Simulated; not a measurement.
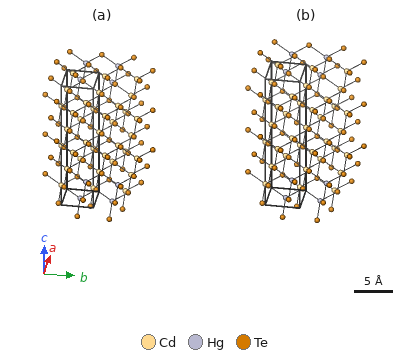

The structure of solid Cd$_{5}$HgTe$_{6}$ (a generated structure, set up in P-4m2) (coarse preliminary run) before (left) and after (right) a relaxation, at one scale.

Style: ball-and-stick. Shown: the cell of the calculation, repeated 2 × 2 × 1 with one cell outlined, from a free direction.

Computed with DFT PBE, scalar-relativistic, plane waves, PAW. Settings: plane-wave cutoff 420 eV; k-point mesh 4 × 4 × 1; occupations gaussian; smearing width 0.1 eV; no spin polarisation; cell and atoms relaxed; force threshold 0.04 eV/Å; at most 70 steps.

Summarise the run.

Answer. Over 3 accepted moves (4 points after the start) the energy falls by 2.528 eV per cell of the calculation. Largest force component: 0.2 eV/Å at the start, 0.0027 eV/Å at the end. The pressure goes from 12.05 to −0.01 GPa. The SCF was repeated once at an unchanged geometry on a basis and grid sized afresh for the cell, which shifted the energy by 16.4 meV per cell of the calculation at most. The largest moves relative to the cell, 0.018 Å, are those of Te atoms. Largest moves by element: Te 0.018 Å, Cd 0.009 Å. Hg stays in place. Cell: a = b 4.372 → 4.713 Å (+7.8 %), c 18.547 → 19.657 Å (+6.0 %). Volume +23.2 %. Among the contacts that change: Hg–Te 2.677 → 2.880 Å, Cd–Te 2.677 → 2.868 Å. The space group stays P-4m2 (No. 115).

The PBE cell relaxation behind this (12 atoms in its input) took 1.9 min of wall time on one thread of Intel Xeon Platinum 8375C (Ice Lake), with a peak memory of 0.86 GiB. Launch command: `dft run input.yaml --threads 1 --pin off --max-ram 2560MiB --backend cpu --events-out ev --progress --plain --runs-dir out`. The host was shared, so the time is rough. The program was a development build.
